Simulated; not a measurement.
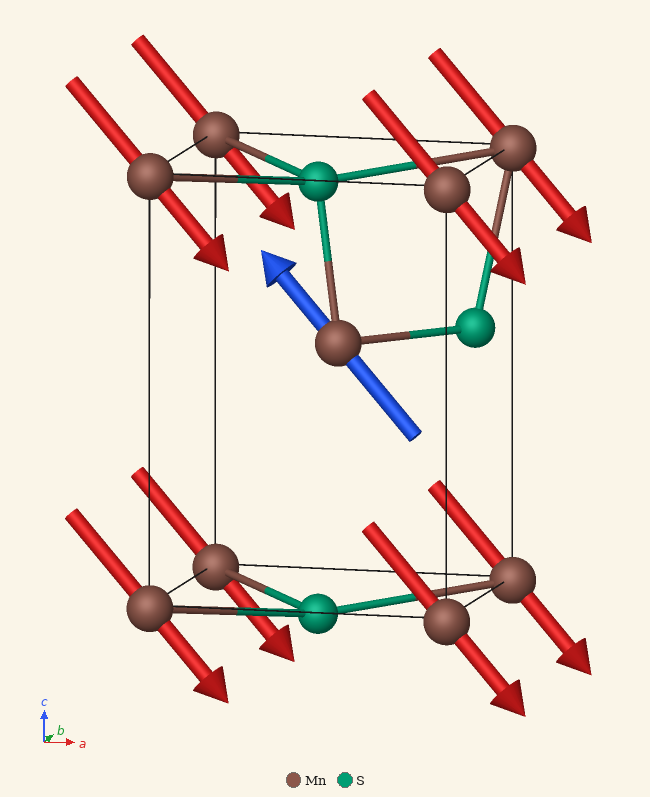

The image is a ball-and-stick drawing of a crystal, viewed slightly off an axis. Atoms at the boundary of the simulation cell (the box) are drawn once for each face, edge or corner they touch. Arrows are the site magnetic moments above 0.25 μB (those induced on non-metal atoms are left out); longer means larger, in their computed directions (spin part only); red points roughly along the largest moment (counted as +), blue roughly against it and purple across it. The run used spinors without spin-orbit coupling, so the overall direction is arbitrary.

This is the state reached for MnS. Electronic-structure method: DFT, PAW plane waves, PBEsol+U. Parameters: plane-wave cutoff 420 eV, the zone sampled with 5×5×4 points, Methfessel-Paxton smearing of 0.047 eV, U_eff = 6.94 eV on Mn d, spinor wavefunctions.

Question: What is the magnetic arrangement?

Answer: Antiferromagnetic (within this cell). Site moments: 1 Mn +4.2 μB and 1 Mn −4.0 μB. The net spin moment of the whole cell is 0.0 μB.

The structure is a known structure type with the cell strained and the atoms shaken on purpose; no relaxation was done. It went into a calculation with the program.

At this level of theory the cell isn't at rest (compressed, at 40 GPa and force components up to 10.4 eV/Å), so its distances can differ from those at equilibrium, the more so the softer the solid, and its magnetic state may change on relaxation.

Cost: the run behind this (4 atoms in its input) took 53 s of wall time on 2 threads (processor not recorded). The program was a development build.
